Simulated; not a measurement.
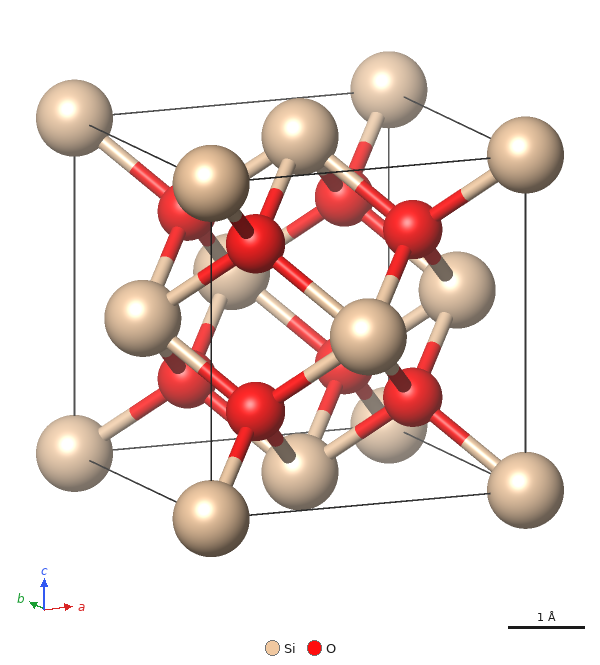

This is solid SiO$_{2}$ (built on the fluorite type) at its r2SCAN-relaxed geometry. The picture is a ball-and-stick view of the conventional cell (4 times the calculation's cell), seen slightly off an axis. Lengths and directions refer to the drawn axes.

All numbers below come from an electronic-structure code, DFT, HSE06, plane waves, PAW. (plane-wave cutoff 420 eV; k-point mesh 6 × 6 × 6; occupations fixed; no spin polarisation)

The variant: The cell is strained by +5.0 % along c and none across it (volume +5.0 %). The atoms were relaxed with r2SCAN under that strain, and this is a single point on that geometry.

Predict the response.

Answer. It costs 68.0 meV per atom. The pressure goes from −4.2 to −16.9 GPa. The principal stresses (compression positive) are −49.9 GPa along c and −0.4 GPa across it. All forces vanish by symmetry. Some distances before and after: O–Si 1.961 → 1.994 Å. The space group (tolerance 0.01 Å) goes from Fm-3m (No. 225) to I4/mmm (No. 139).

The changed structure in the same view:

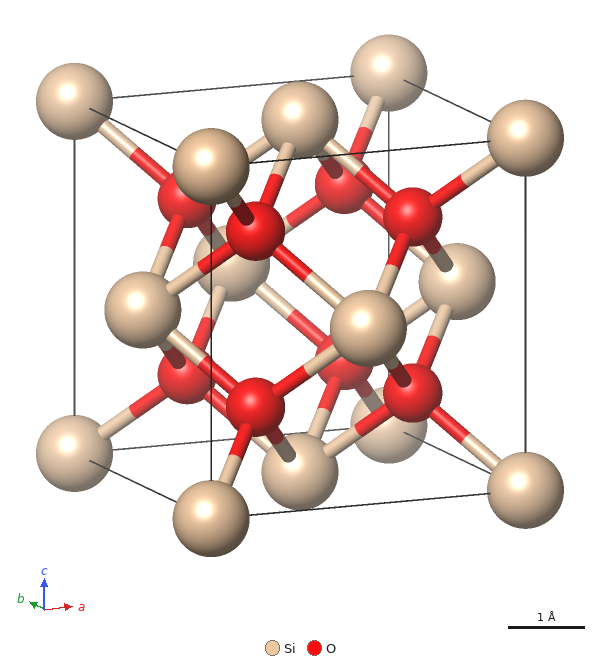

Run times: of two timed runs behind this (HSE06 single point; inputs of 3 atoms), the shorter took 35 s of wall time and the longer 44 s, on 2 threads (processor not recorded). The program was a development build.
